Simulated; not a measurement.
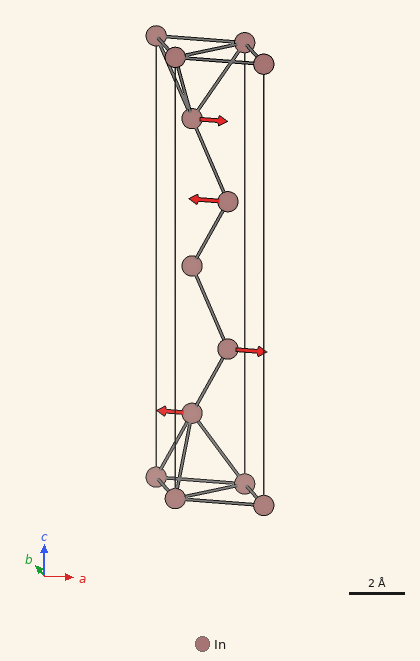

Normal modes of a crystal of In (a generated structure), space group P-6m2 (No. 187), at the zone centre. The optical levels lie at 12 (×4), 23 (×2), 24 (×2), 29 (×2), 46, 47, 82, 83, 108 cm⁻¹. One mode is drawn. Displacements are drawn as red arrows; their common scale and sign are arbitrary. A ball-and-stick model of the cell of the calculation, seen slightly off an axis.

All numbers below come from DFT PBE, scalar-relativistic, plane waves, PAW. Set-up: plane-wave cutoff 420 eV; k-point mesh 12 × 12 × 4; occupations fermi dirac; smearing width 0.15 eV; no spin polarisation.

The frequencies depend somewhat on the k-mesh and the smearing.

Q: Which of these frequencies is the drawn mode's?

A: The level at 23 cm⁻¹. This is the E″ mode (doubly degenerate; one member of the set is drawn), optical level 2 of 9, counted from below (close levels taken together), Raman-active by symmetry. The In (1a) and In (1d) atoms stay at rest; atoms of one kind move against one another, with no net shift of any sublattice.

The PBE phonon run behind this took 25 min (wall time) on 4 threads of Arm Neoverse V2, with a peak memory of 5.1 GiB. The command was `dft run input.yaml --threads 4 --pin off --max-ram 8192MiB --backend cpu --events-out ev --progress --plain --runs-dir out`. The host was shared with other jobs. The program was a development build.
